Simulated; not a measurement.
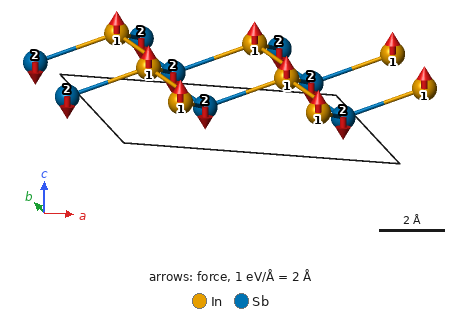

Starting geometry of a slab of composition InSb with the computed forces as red arrows. A ball-and-stick model of the 2 × 2 repeat of the cell, outlined in the plane, without the vacuum, seen slightly off an axis.

Case: biaxial strain -0.040, atoms relaxed.

All numbers below come from DFT PBE+D3(BJ), scalar-relativistic, plane waves, PAW. Settings: plane-wave cutoff 420 eV; k-point mesh 6 × 6 × 1; occupations gaussian; smearing width 0.02 eV; no spin polarisation; atoms relaxed in a fixed cell; force threshold 0.01 eV/Å; at most 40 steps.

> Is this structure relaxed? If not, where do the atoms go?

It isn't relaxed: the largest force vector, on Sb atoms, is 0.36 eV/Å. The atoms end up moving mostly along the starting forces (cosine between the two patterns 1.00). The energy falls by 24.3 meV per cell of the calculation in 1 accepted move (2 points after the start). Largest force component: 0.36 eV/Å at the start, 0.0072 eV/Å at the end. The line search rejected the trial step at point 1 of the run, counted from 0. The largest moves relative to the layer's centre, 0.066 Å, are those of In1 and Sb2. In1 goes along the normal (+c). Largest moves by element: In 0.066 Å, Sb 0.066 Å. The cell doesn't change. Some distances before and after: In1–Sb2 2.690 → 2.731 Å. Among the angles between lasting bonds that change: Sb2–In1–Sb2 111.9° → 109.4°, In1–Sb2–In1 111.9° → 109.4°. Cost: 20 s on 1 thread of Intel(R) Xeon(R) 6975P-C (Granite Rapids), with other jobs on the host, peak memory 0.55 GiB.
